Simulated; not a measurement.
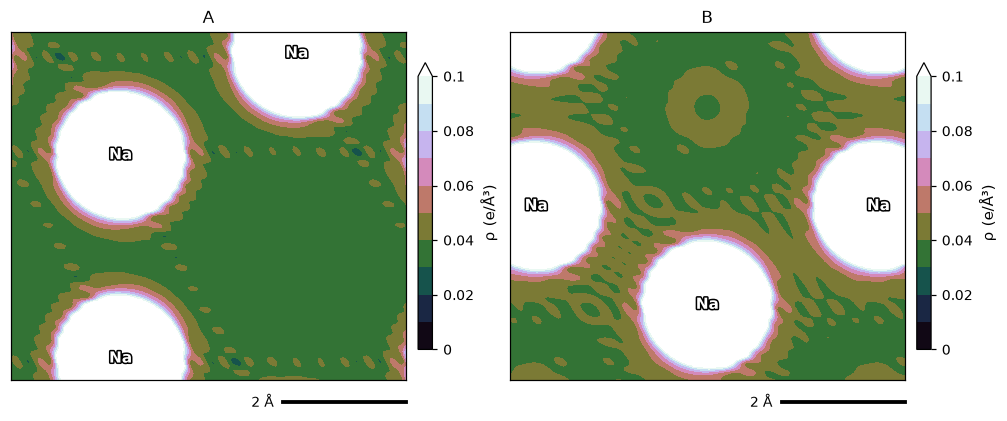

Na. The valence pseudo-density of two cells that differ in size, on the (001) plane of each (indices in the axes of the calculation cell), at one length scale and on one colour scale; one has 29.5 and the other 32.2 Å³ an atom.

Method: DFT, LDA (PW92), plane waves (420 eV) with PAW, scalar-relativistic.

The density is the valence pseudo-density of a PAW calculation; it isn't the true density close to the nuclei.

The larger cell:

```
Na
1.0
     5.73697    0.00000    0.00000
    -2.86849    4.96836    0.00000
     0.00000    0.00000    3.39236
Na
3
Cartesian
  0.0000 0.0000 0.0000
  0.0000 3.3123 1.6962
  2.8685 1.6561 1.6962
```

The smaller cell: a = 5.573 Å, b = 5.573 Å, c = 3.295 Å, α = 90.00°, β = 90.00°, γ = 120.00°.

### Which is the denser cell? Describe the effect of the change.

Panel B is the smaller cell, by 8 % in volume. From the larger cell to the smaller, the shortest Na–Na contact goes from 3.31 to 3.22 Å, and the density at its midpoint from 0.04 to 0.04 e/Å³; the pressure goes from 0.4 to 1.5 GPa.

Of two timed runs behind this (inputs of 3 atoms), the shorter took 0.97 s of wall time and the longer 1.1 s, on 2 threads (processor not recorded). The program was a development build.
